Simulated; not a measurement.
## Geometry relaxation, with input and output: C (part 3 of 3)

C (slab, 19 atoms in the cell); DFT PBEsol, scalar-relativistic, plane waves, PAW, spin-polarised; cutoff 420 eV, 2×2×1 k-mesh, Fermi–Dirac smearing of 0.05 eV, collinear spins. It belongs to a series of runs on one base structure; here: start relaxed.

Geometry of the input (Å; fractional positions):
```
7.3980  0.0000  0.0000
-3.6990  6.4069  0.0000
0.0000  0.0000  11.0000
C  0.0000  0.0000  0.0909
C  0.2222  0.1111  0.0909
C  0.0000  0.3333  0.0909
C  0.2222  0.4444  0.0909
C  -0.0000  0.6667  0.0909
C  0.2222  0.7778  0.0909
C  0.3333  0.0000  0.0909
C  0.5556  0.1111  0.0909
C  0.3333  0.3333  0.0909
C  0.5556  0.4444  0.0909
C  0.3333  0.6667  0.0909
C  0.5556  0.7778  0.0909
C  0.6667  0.0000  0.0909
C  0.8889  0.1111  0.0909
C  0.6667  0.3333  0.0909
C  0.8889  0.4444  0.0909
C  0.6667  0.6667  0.0909
C  0.8889  0.7778  0.0909
C  0.5118  0.0427  0.2264
```

Trajectory as extended XYZ, continued:
```
19
Lattice="7.3980 0.0000 0.0000 -3.6990 6.4069 0.0000 0.0000 0.0000 11.0000" Properties=species:S:1:pos:R:3:forces:R:3 step=3 energy=-4680.05565
C     0.0014    0.0021    1.0704    0.0339  -0.0395  -0.0197
C     1.2280    0.7148    1.0805    0.0224   0.1061  -0.0198
C    -1.2337    2.1259    0.9966    0.0704  -0.0656   0.0084
C     0.0000    2.8291    0.9745    0.0183   0.0388   0.0232
C    -2.4622    4.2707    0.9715    0.1296  -0.0278  -0.0201
C    -1.2234    4.9536    0.9883   -0.0754   0.0196  -0.0697
C     2.4649   -0.0216    1.0885    0.4369  -0.1805   0.4670
C     3.7057    0.7403    1.0002    0.0538   0.4049   0.3117
C     1.2359    2.1268    1.0008   -0.0451  -0.1090   0.0083
C     2.4686    2.8550    0.9363    0.0275   0.0655  -0.0122
C     0.0015    4.2459    0.9508   -0.1111  -0.0902  -0.0311
C     1.2317    4.9589    0.9827   -0.0332   0.2618   0.1080
C     4.9378   -0.0225    1.0560   -0.1294  -0.1256   0.0110
C     6.1726    0.7092    1.0689   -0.1021   0.0315  -0.0180
C     3.7004    2.1806    0.8976    0.0457  -0.1806  -0.0924
C     4.9347    2.8537    0.9350   -0.1022   0.0208  -0.0150
C     2.4688    4.2734    0.9690    0.0679  -0.0780   0.0204
C     3.7033    4.9824    1.0093   -0.1018   0.0717  -0.0121
C     3.5833    0.3432    2.5130   -0.2060  -0.1238  -0.6483
19
Lattice="7.3980 0.0000 0.0000 -3.6990 6.4069 0.0000 0.0000 0.0000 11.0000" Properties=species:S:1:pos:R:3:forces:R:3 step=4 energy=-4680.11599
C     0.0039    0.0039    1.1053    0.0721  -0.0618  -0.0202
C     1.2319    0.7169    1.1284    0.1379  -0.1269  -0.1513
C    -1.2329    2.1196    0.9930    0.0077   0.1092   0.0099
C     0.0011    2.8193    0.9709    0.0414   0.0017   0.0120
C    -2.4573    4.2717    0.9458    0.0810  -0.0034  -0.0493
C    -1.2168    4.9389    0.9780   -0.2045   0.2565  -0.0953
C     2.4761   -0.0353    1.1537    0.6166   0.0837   0.4771
C     3.7118    0.7642    1.0009    0.0049   0.0277   0.4872
C     1.2396    2.1210    1.0118    0.0120  -0.0101   0.0084
C     2.4717    2.8611    0.9061   -0.1228   0.1234   0.0572
C    -0.0003    4.2329    0.9366   -0.0654  -0.0208   0.0388
C     1.2278    4.9546    0.9947   -0.0002   0.4738   0.1048
C     4.9359   -0.0306    1.0831   -0.1773   0.2086  -0.1651
C     6.1732    0.7088    1.0990   -0.2425  -0.2451  -0.1237
C     3.7026    2.2026    0.8387    0.0345  -0.7955   0.0474
C     4.9358    2.8574    0.8909    0.0682   0.0720   0.0201
C     2.4708    4.2776    0.9630    0.0695  -0.1059   0.0286
C     3.7052    4.9854    1.0108   -0.0933   0.0690   0.0139
C     3.5391    0.3513    2.4793   -0.2398  -0.0560  -0.7013
19
Lattice="7.3980 0.0000 0.0000 -3.6990 6.4069 0.0000 0.0000 0.0000 11.0000" Properties=species:S:1:pos:R:3:forces:R:3 step=5 energy=-4680.15652
C     0.0083    0.0032    1.1170    0.0755   0.0460  -0.0244
C     1.2373    0.7162    1.1590    0.1250  -0.2269  -0.1495
C    -1.2302    2.1173    0.9807   -0.0599   0.1198   0.0025
C     0.0030    2.8134    0.9660    0.0386  -0.0692  -0.0084
C    -2.4525    4.2740    0.9201   -0.0299  -0.0756  -0.0581
C    -1.2131    4.9308    0.9646   -0.1741   0.3222  -0.0053
C     2.4916   -0.0471    1.2294    0.2343   0.0735   0.0092
C     3.7183    0.7843    1.0160    0.1524  -0.3358   0.1782
C     1.2430    2.1154    1.0240    0.0968   0.1038   0.0106
C     2.4736    2.8640    0.9024   -0.1205   0.1179   0.0292
C    -0.0026    4.2265    0.9286    0.1039   0.1623   0.0928
C     1.2266    4.9602    1.0071   -0.0398   0.2461   0.0970
C     4.9363   -0.0331    1.0916   -0.0534   0.4951  -0.3965
C     6.1742    0.7044    1.0983   -0.2070  -0.2525  -0.1208
C     3.7047    2.2111    0.8062   -0.0296  -0.7368   0.2148
C     4.9394    2.8592    0.8586    0.1261   0.1034   0.0058
C     2.4739    4.2819    0.9689    0.0318  -0.0942   0.0047
C     3.7077    4.9870    1.0113   -0.1092  -0.0500   0.0057
C     3.4799    0.3527    2.4401   -0.1611   0.0510   0.1122
19
Lattice="7.3980 0.0000 0.0000 -3.6990 6.4069 0.0000 0.0000 0.0000 11.0000" Properties=species:S:1:pos:R:3:forces:R:3 step=6 energy=-4680.20127
C     0.0090    0.0034    1.0885    0.0959  -0.0660  -0.0054
C     1.2389    0.7120    1.1405    0.0153   0.0071  -0.0369
C    -1.2275    2.1214    0.9710    0.0580   0.0917   0.0036
C     0.0067    2.8180    0.9661   -0.0051  -0.0022  -0.0044
C    -2.4544    4.2713    0.9181    0.0679   0.0905  -0.0251
C    -1.2158    4.9369    0.9665   -0.0872  -0.1083  -0.0366
C     2.4933   -0.0483    1.2365    0.0634   0.1510   0.0223
C     3.7229    0.7783    1.0326    0.1170  -0.3106   0.1604
C     1.2458    2.1165    1.0252   -0.0358  -0.0160   0.0093
C     2.4746    2.8606    0.9240    0.0157   0.1059  -0.0206
C    -0.0001    4.2357    0.9414   -0.0264  -0.0017   0.0164
C     1.2286    4.9689    1.0107   -0.0078   0.1556   0.0865
C     4.9398   -0.0218    1.0673    0.1185   0.0919  -0.3630
C     6.1747    0.7055    1.0649   -0.0346  -0.1100  -0.0484
C     3.7062    2.1987    0.8356   -0.0392  -0.1571   0.1090
C     4.9412    2.8577    0.8683   -0.0254  -0.0115  -0.0303
C     2.4742    4.2801    0.9751   -0.0409  -0.0564   0.0069
C     3.7047    4.9829    1.0026   -0.0080   0.0813   0.0074
C     3.4566    0.3437    2.4553   -0.2411   0.0649   0.1489
19
Lattice="7.3980 0.0000 0.0000 -3.6990 6.4069 0.0000 0.0000 0.0000 11.0000" Properties=species:S:1:pos:R:3:forces:R:3 step=7 energy=-4680.26002
C     0.0210    0.0029    1.0294    0.0182  -0.0269   0.0238
C     1.2446    0.7101    1.1121   -0.1863   0.3754   0.0449
C    -1.2160    2.1277    0.9434   -0.0847  -0.0880  -0.0158
C     0.0124    2.8245    0.9641   -0.0481   0.0338  -0.0006
C    -2.4498    4.2720    0.8977   -0.2410  -0.0462   0.0480
C    -1.2214    4.9376    0.9636    0.4034  -0.2161   0.0269
C     2.4978   -0.0486    1.2724   -0.5107  -0.1506   0.0010
C     3.7336    0.7651    1.0891    0.4572  -0.1730   0.3414
C     1.2487    2.1194    1.0324    0.0346  -0.1219  -0.0395
C     2.4793    2.8621    0.9639    0.1514  -0.1600   0.0028
C    -0.0004    4.2455    0.9662    0.0262   0.0772  -0.0984
C     1.2338    4.9878    1.0253   -0.0402  -0.3305  -0.0819
C     4.9522   -0.0112    1.0067    0.3919  -0.0213  -0.1503
C     6.1843    0.7010    0.9878    0.0103   0.2519   0.0114
C     3.7099    2.1806    0.8967   -0.0838   0.6151  -0.0984
C     4.9450    2.8551    0.8724   -0.0734  -0.1554  -0.0256
C     2.4771    4.2821    0.9864    0.1524   0.1999  -0.0166
C     3.7086    4.9851    0.9787   -0.1268  -0.2302   0.0032
C     3.3586    0.3226    2.5018   -0.2506   0.1667   0.0237
19
Lattice="7.3980 0.0000 0.0000 -3.6990 6.4069 0.0000 0.0000 0.0000 11.0000" Properties=species:S:1:pos:R:3:forces:R:3 step=8 energy=-4680.22688 accepted=F
C     0.0315    0.0067    0.9453    0.1576  -0.5866   0.0212
C     1.2472    0.7136    1.0733   -0.1899  -0.0002  -0.0186
C    -1.2081    2.1343    0.8983    0.2195  -0.0060  -0.0741
C     0.0239    2.8335    0.9462   -0.3311  -0.1461  -0.0247
C    -2.4538    4.2591    0.8668    0.0783   0.4611   0.2697
C    -1.2192    4.9342    0.9629    0.2015  -0.0303   0.2687
C     2.4975   -0.0545    1.3506   -1.8763  -0.2169  -1.2221
C     3.7658    0.7575    1.2029    0.6056  -0.5981   0.4031
C     1.2582    2.1179    1.0305    0.0973   0.1967  -0.0661
C     2.4971    2.8594    1.0116   -0.1515  -0.2467   0.0654
C     0.0089    4.2591    0.9855    0.3024   0.1512  -0.0505
C     1.2513    5.0086    1.0371    0.1004  -0.4977  -0.5296
C     4.9838    0.0119    0.9355   -0.6449  -0.8831   0.6695
C     6.1925    0.7018    0.8805    0.5870   0.8845   0.0794
C     3.7210    2.1641    0.9781   -0.2805   0.7528  -0.2316
C     4.9442    2.8477    0.8711    0.3470  -0.2276  -0.0689
C     2.4927    4.2828    0.9928   -0.5309   0.0466  -0.0615
C     3.7045    4.9728    0.9444    0.6289   0.5904  -0.0493
C     3.1803    0.3108    2.5765    0.6794   0.3564   0.6201
19
Lattice="7.3980 0.0000 0.0000 -3.6990 6.4069 0.0000 0.0000 0.0000 11.0000" Properties=species:S:1:pos:R:3:forces:R:3 step=9 energy=-4680.32553
C     0.0272    0.0053    0.9885   -0.1235  -0.2859  -0.0118
C     1.2397    0.7123    1.0821    0.0868   0.1540   0.0173
C    -1.2117    2.1315    0.9243   -0.0144  -0.0303  -0.0242
C     0.0161    2.8289    0.9484   -0.0292   0.0207   0.0014
C    -2.4518    4.2679    0.8951   -0.0402  -0.0069   0.0738
C    -1.2208    4.9373    0.9709    0.3096  -0.0818   0.1139
C     2.4823   -0.0513    1.2928   -0.3929   0.1821   0.0174
C     3.7513    0.7525    1.1549    0.2275  -0.0674   0.3442
C     1.2519    2.1177    1.0186    0.0210   0.1613  -0.0263
C     2.4887    2.8583    0.9800   -0.0784  -0.1166   0.0215
C     0.0070    4.2521    0.9680   -0.0261   0.0123  -0.0332
C     1.2435    4.9892    1.0178    0.0814  -0.0981  -0.1524
C     4.9680   -0.0069    0.9904    0.3710  -0.2572  -0.1414
C     6.1917    0.7056    0.9456   -0.1248   0.1380   0.0276
C     3.7161    2.1752    0.9386   -0.0996   0.2179  -0.1040
C     4.9456    2.8514    0.8786    0.0929  -0.0643  -0.0166
C     2.4836    4.2815    0.9799    0.0178   0.0332  -0.0442
C     3.7092    4.9817    0.9637    0.0689   0.0599  -0.0078
C     3.2814    0.3314    2.5518   -0.3477   0.0290  -0.0550
19
Lattice="7.3980 0.0000 0.0000 -3.6990 6.4069 0.0000 0.0000 0.0000 11.0000" Properties=species:S:1:pos:R:3:forces:R:3 step=10 energy=-4680.37951
C     0.0315   -0.0015    0.9574   -0.0268   0.0416  -0.0597
C     1.2397    0.7154    1.0582   -0.1299   0.0970  -0.0744
C    -1.2078    2.1338    0.9118    0.1824  -0.0989  -0.0102
C     0.0202    2.8345    0.9388   -0.1754  -0.0179  -0.0025
C    -2.4476    4.2664    0.8982    0.1297   0.0000   0.0703
C    -1.2159    4.9404    0.9840    0.1154  -0.0298   0.1145
C     2.4659   -0.0458    1.3127   -0.2071   0.1131  -0.0994
C     3.7662    0.7428    1.2164    0.1743  -0.0806   0.3521
C     1.2549    2.1231    1.0076   -0.0563  -0.0120  -0.0087
C     2.4913    2.8555    0.9889    0.0823  -0.0947  -0.0101
C     0.0155    4.2600    0.9708   -0.0535  -0.0266   0.0072
C     1.2566    4.9896    1.0010   -0.0071  -0.1404  -0.1606
C     4.9875   -0.0117    0.9734   -0.2655  -0.0266   0.1360
C     6.1958    0.7022    0.9139    0.0568   0.3089   0.0262
C     3.7194    2.1687    0.9668    0.0792   0.0957  -0.0393
C     4.9517    2.8478    0.8826   -0.1155  -0.0559  -0.0001
C     2.4889    4.2796    0.9673    0.1913  -0.0520  -0.0559
C     3.7141    4.9799    0.9516    0.0420  -0.0767  -0.0127
C     3.1914    0.3408    2.5886   -0.0162   0.0556  -0.1741
19
Lattice="7.3980 0.0000 0.0000 -3.6990 6.4069 0.0000 0.0000 0.0000 11.0000" Properties=species:S:1:pos:R:3:forces:R:3 step=11 energy=-4680.27501 accepted=F
C     0.0447    0.0147    0.8713   -0.9635  -1.0212  -0.0626
C     1.2262    0.7197    0.9906    1.1813  -0.3379   0.2666
C    -1.1962    2.1406    0.8801   -0.0910   0.0693  -0.0207
C     0.0229    2.8386    0.9086    0.3738   0.0040   0.0606
C    -2.4504    4.2582    0.8927    0.0833   0.0680   0.0647
C    -1.2206    4.9366    0.9955    0.4683   0.2074   0.1984
C     2.4420   -0.0531    1.3377   -0.1128   0.6719   0.1449
C     3.7947    0.7193    1.3339   -0.5430   0.2660   0.2944
C     1.2582    2.1124    0.9767    0.0753   1.0521   0.0072
C     2.5162    2.8463    1.0186   -0.6966  -0.1115  -0.0272
C     0.0226    4.2671    0.9794   -0.1168   0.0460   0.0345
C     1.2651    4.9918    0.9971    0.2073   0.1826  -0.3879
C     4.9997    0.0055    0.9587   -0.2133  -0.8703   0.6071
C     6.2116    0.7217    0.8384   -0.3381  -0.2144   0.1929
C     3.7362    2.1567    1.0549   -0.0046  -0.2240  -0.1756
C     4.9511    2.8400    0.9039    0.2806   0.0044   0.0487
C     2.5048    4.2764    0.9566   -0.3291  -0.2816  -0.0356
C     3.7159    4.9733    0.9187    0.4304   0.6563  -0.0579
C     3.0744    0.3555    2.6765    0.3088  -0.1672  -1.1527
19
Lattice="7.3980 0.0000 0.0000 -3.6990 6.4069 0.0000 0.0000 0.0000 11.0000" Properties=species:S:1:pos:R:3:forces:R:3 step=12 energy=-4680.41065
C     0.0306   -0.0005    0.9224   -0.0311   0.0090  -0.0073
C     1.2364    0.7203    1.0200   -0.0745  -0.0171  -0.0404
C    -1.2043    2.1335    0.9158    0.1333   0.0127   0.0152
C     0.0195    2.8373    0.9251   -0.1066  -0.0443   0.0240
C    -2.4381    4.2653    0.9031    0.0056   0.0258   0.0230
C    -1.2097    4.9443    0.9988   -0.0028   0.0054  -0.0074
C     2.4514   -0.0380    1.3077   -0.0671   0.0478  -0.0015
C     3.7749    0.7397    1.2893    0.0302  -0.0303   0.0562
C     1.2547    2.1265    0.9808    0.0325  -0.0052   0.0336
C     2.4984    2.8488    0.9777    0.0223   0.0015   0.0011
C     0.0189    4.2618    0.9716    0.0501   0.0203   0.0306
C     1.2641    4.9851    0.9857    0.0193  -0.0245  -0.0300
C     4.9890   -0.0149    1.0072   -0.0065  -0.0442  -0.0388
C     6.1940    0.7055    0.9142    0.0284   0.0206   0.0001
C     3.7271    2.1640    0.9956    0.0384   0.0792  -0.0199
C     4.9559    2.8453    0.8995   -0.0526  -0.0218  -0.0013
C     2.4999    4.2748    0.9379    0.0519   0.0033  -0.0026
C     3.7222    4.9789    0.9287   -0.0229  -0.0544  -0.0003
C     3.1343    0.3435    2.6089   -0.0480   0.0162  -0.0344
19
Lattice="7.3980 0.0000 0.0000 -3.6990 6.4069 0.0000 0.0000 0.0000 11.0000" Properties=species:S:1:pos:R:3:forces:R:3 step=13 energy=-4680.41329
C     0.0286   -0.0014    0.9125    0.0086   0.0053  -0.0034
C     1.2327    0.7211    1.0034    0.0103  -0.0004   0.0206
C    -1.2010    2.1332    0.9254    0.0122   0.0192  -0.0061
C     0.0194    2.8381    0.9358   -0.0017  -0.0141  -0.0082
C    -2.4357    4.2657    0.9063    0.0055   0.0039  -0.0044
C    -1.2081    4.9465    0.9969    0.0153   0.0076   0.0313
C     2.4469   -0.0337    1.2963   -0.0502  -0.0184  -0.0380
C     3.7763    0.7371    1.2964    0.0274   0.0130  -0.0099
C     1.2554    2.1276    0.9812    0.0052  -0.0088   0.0043
C     2.5012    2.8476    0.9798    0.0076  -0.0160   0.0050
C     0.0215    4.2631    0.9786    0.0057   0.0142   0.0068
C     1.2679    4.9831    0.9840   -0.0137   0.0123  -0.0140
C     4.9904   -0.0172    1.0055   -0.0169  -0.0031   0.0084
C     6.1942    0.7050    0.9139   -0.0032   0.0084  -0.0172
C     3.7307    2.1643    1.0000    0.0016  -0.0154   0.0252
C     4.9586    2.8452    0.9075   -0.0130  -0.0132  -0.0035
C     2.5037    4.2729    0.9382   -0.0111  -0.0010  -0.0144
C     3.7238    4.9775    0.9254    0.0094  -0.0140  -0.0026
C     3.1128    0.3459    2.6029    0.0010   0.0206   0.0201
```

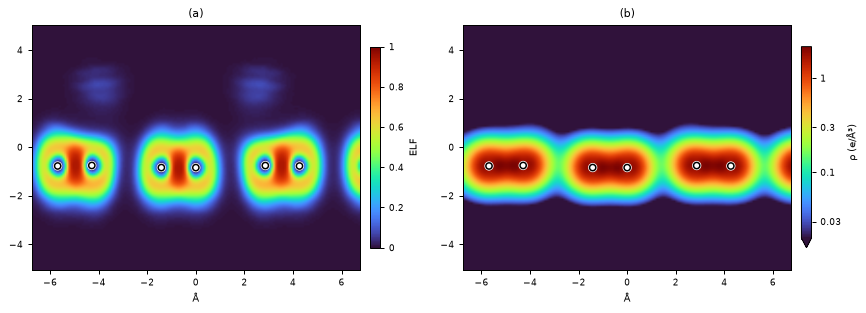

**Figure 1.** (a) electron localisation function; (b) valence pseudo-density on the (110) plane of the calculation cell, a cut from vacuum to vacuum. Circles mark the nuclei in the plane (C). Atoms in the plane: C. C–C (1.42 Å): ρ at the midpoint is about 2 e/Å³; the ELF peaks at about 0.95 between the atoms (localised, shared-pair bonding). The density dies away to nearly zero in the vacuum. In a PAW calculation such maps are meaningful between the atoms, not at the nuclei.

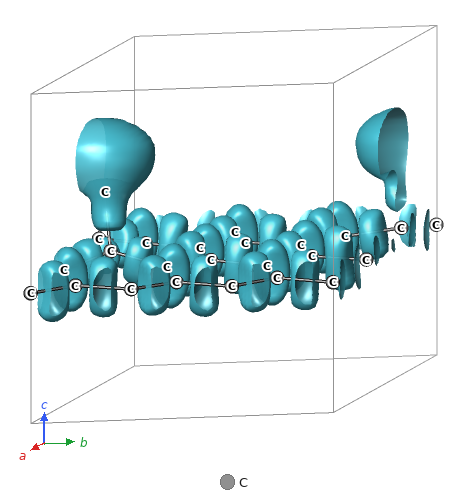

**Figure 2.** Isosurface of the ELF at 0.75 (cyan), seen slightly off an axis. Only the valence region is drawn (cores and ρ < 0.01 e/Å³ removed). Sticks mark near contacts. Counts are for one cell; the picture repeats the cell along the surface.

Summary:

- outcome: converged
- electrons treated: 76
- free energy: −4680.4133 eV
- Fermi energy: −1.255 eV
- net moment of the cell: 0.51 μB
- integrated absolute moment: 0.54 μB
- final volume: 521.38 Å³
- largest force (length of the vector) at the end: 0.066 eV/Å
- wall time: 3.3 min
- peak memory: 0.88 GiB

Notes:

The program warns: the exchange-correlation potential is rough where the density is thin. The input asks for low accuracy. The k-point mesh may be coarse for a cell of this size, so the results may not be converged.

Hardware used: one thread of Intel Xeon 6975P-C (Granite Rapids). The host was shared with other jobs. The program was a development build.
